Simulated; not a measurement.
Given this structure, the geometry relaxed with DFT PBEsol, scalar-relativistic, plane waves, PAW, written in its standard cell:

```
Rb Tb S
1.0
     4.03955    0.00000    0.00000
    -2.01977    3.49835    0.00000
     0.00000    0.00000   22.63298
Rb Tb S
3 3 6
Cartesian
  2.0198 1.1661 18.8608
  0.0000 2.3322 3.7722
  0.0000 0.0000 11.3165
  0.0000 0.0000 0.0000
  2.0198 1.1661 7.5443
  0.0000 2.3322 15.0887
  0.0000 2.3322 21.1744
  0.0000 0.0000 16.5472
  0.0000 0.0000 6.0858
  2.0198 1.1661 1.4585
  2.0198 1.1661 13.6301
  0.0000 2.3322 9.0029
```

Question: What does the kinematic electron diffraction pattern along [310] look like at 200 kV (B = 0.5 Å²)?

Answer: The spots form an oblique net whose two shortest vectors correspond to d = 7.54 Å and 1.32 Å, 86.7° apart. They are 0 0 3 and 1 -3 1 (weak). The pattern has symmetry 2. The lattice centring (R) removes all reflections that break −h + k + l = 3n; reflections such as 1 -3 -5, 0 0 21 are allowed by the space group alone, but for these atoms absent or too weak to see.

Strongest reflections with d > 0.80 Å, one of each family (|F|² from tabulated Gaussian fits of the electron scattering factors, times a small damping for the curvature of the Ewald sphere):

| hkl | d (Å) | I (strongest = 100) |
| --- | --- | --- |
| 0 0 12 | 1.886 | 100 |
| 0 0 6 | 3.772 | 97 |
| 1 -3 4 | 1.288 | 71 |
| 0 0 18 | 1.257 | 53 |
| 0 0 3 | 7.544 | 52 |
| 1 -3 -8 | 1.198 | 47 |

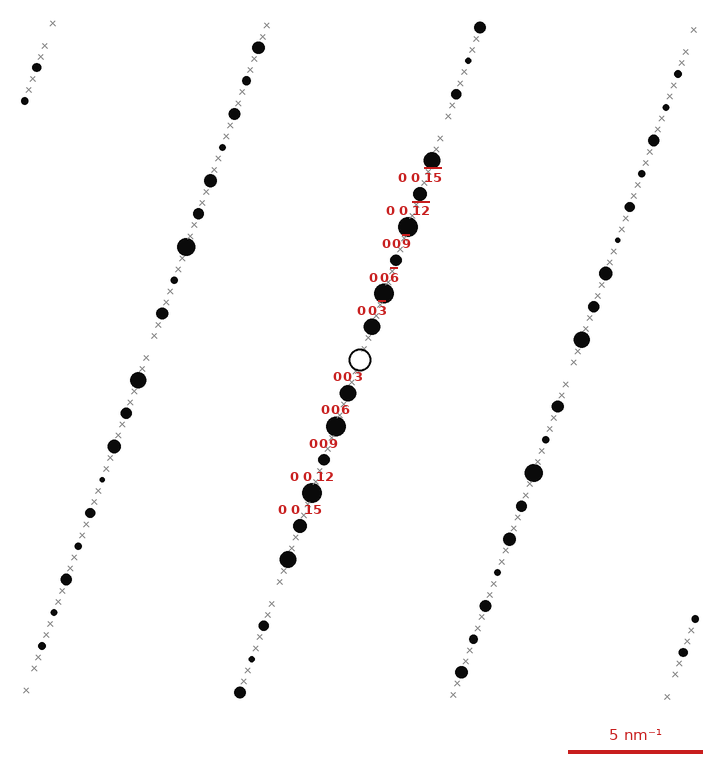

Calculated pattern, seen from the source side with [310] pointing towards the source; crosses mark the places of extinct reflections.

Cost: the PBEsol cell relaxation behind this (4 atoms in its input) took 2.2 min of wall time on 4 threads (processor not recorded). The command was `dft run input.yaml --threads 4 --pin off --max-ram 4096MiB --backend cpu --events-out ev --progress --plain --runs-dir out`. The program was a development build.
